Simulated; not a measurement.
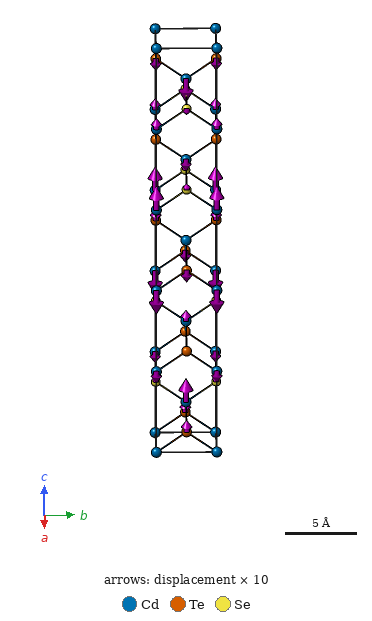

This is a relaxation of a crystal of Cd5Te3Se2 (a generated structure, set up in I-4m2) (coarse preliminary run). The starting structure is drawn; purple arrows show the displacements (the part carried along by the change of the cell is left out), 10 times their true length.

Style: ball-and-stick. Shown: the conventional cell (2 times the calculation's cell), from a free direction. Lengths and directions refer to the drawn axes.

Method: DFT PBE, scalar-relativistic, plane waves, PAW. Set-up: plane-wave cutoff 420 eV; k-point mesh 6 × 6 × 6; occupations gaussian; smearing width 0.1 eV; no spin polarisation; cell and atoms relaxed; force threshold 0.04 eV/Å; at most 70 steps.

### Atoms of which element are displaced furthest, and by how much?

Cadmium: up to 0.18 Å, against 0.09 Å for tellurium.

### What happened in the run?

The largest moves relative to the cell, 0.18 Å, are those of Cd atoms. Largest moves by element: Cd 0.18 Å, Te 0.09 Å, Se 0.05 Å. The drawn cell changes as follows: a = b 4.295 → 4.564 Å (+6.3 %), c 30.373 → 32.178 Å (+5.9 %); the volume changes by +19.6 %. Near-neighbour distances that change, for instance: Cd–Te 2.630 → 2.846 Å, Cd–Se 2.630 → 2.718 Å. Bond angles that change, for instance: Se–Cd–Se 109.5° → 114.3°, Cd–Se–Cd 109.5° → 114.3°, Cd–Te–Cd 109.5° → 106.7°. The space group stays I-4m2 (No. 119). The energy falls by 188 meV per atom in 3 accepted moves (4 points after the start). Largest force component: 1.1 eV/Å at the start, 0.0026 eV/Å at the end. Pressure: 11.14 GPa at the start and 0.03 GPa at the end. The SCF was repeated once at an unchanged geometry on a basis and grid sized afresh for the cell, which shifted the energy by 0.9 meV per atom at most. The run took 2.4 min on 4 threads of Arm Neoverse V2, on a shared host, peak memory 1.4 GiB.
